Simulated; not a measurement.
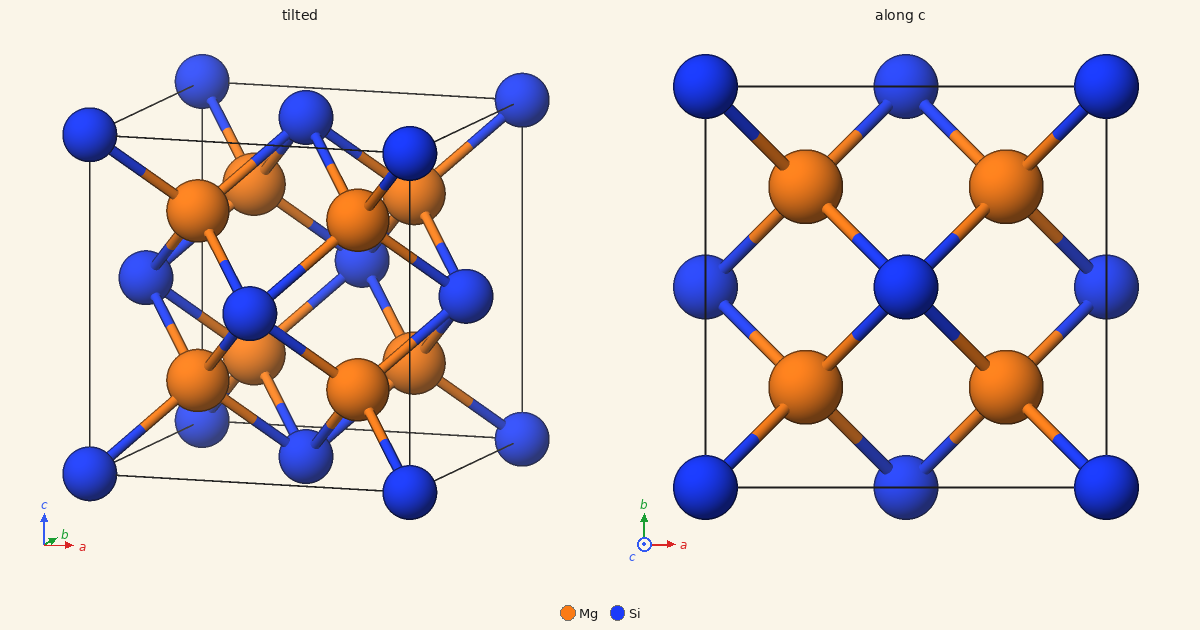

The structure above is drawn in ball-and-stick style and viewed slightly off an axis and along the c axis. Lines trace the edges of the drawn cell (a repeat of the simulation cell).

Mg$_{2}$Si, a = 6.275 Å, b = 6.275 Å, c = 6.362 Å, α = 90.00°, β = 90.00°, γ = 90.00°. Strictly the space group is I4/mmm (No. 139, within 0.01 Å). It is a distorted form of a face-centred cubic structure, space group Fm-3m (No. 225) within 0.25 Å: antifluorite. The cell started as a structure type filled with these elements by a generator (whether the compound takes this form wasn't checked). The cell was then strained or its atoms displaced on purpose. It was run through an electronic-structure code as a DFT input.

This one geometry was computed with an electronic-structure code (DFT, plane waves, PAW) at three levels of theory: r2SCAN, PBE and HSE06. It was relaxed with r2SCAN and then strained.

Question: How does the band gap change with the level of theory?

Answer: PBE: a gap of 0.14 eV, indirect; r2SCAN: a gap of 0.38 eV, indirect; HSE06: a gap of 0.50 eV, indirect.

Question: Collect the results in a table.

Answer:
| level | cutoff (eV) | k-mesh of the run's cell | gap (eV) | pressure (GPa) |
| --- | --- | --- | --- | --- |
| r2SCAN | 500 | 8×8×8 | 0.38 | 1.0 |
| PBE | 420 | 8×8×8 | 0.14 | 1.7 |
| HSE06 | 420 | 6×6×6 | 0.50 | 1.0 |

Gaps are taken on the k-mesh, the band path or extra points of each run.

Wall time of the runs with 3 atoms in the input: PBE single point, 1.2 s on 2 threads; r2SCAN single point, 3.2 s on 2 threads; HSE06 single point, 77 s on one NVIDIA H100 GPU, with 2 threads. They ran on 2 threads of AMD EPYC 7R13 (Zen 3), plus one NVIDIA H100 GPU for one of the runs. Each time covers all that its run computed. The hosts were shared, and the program was a development build.
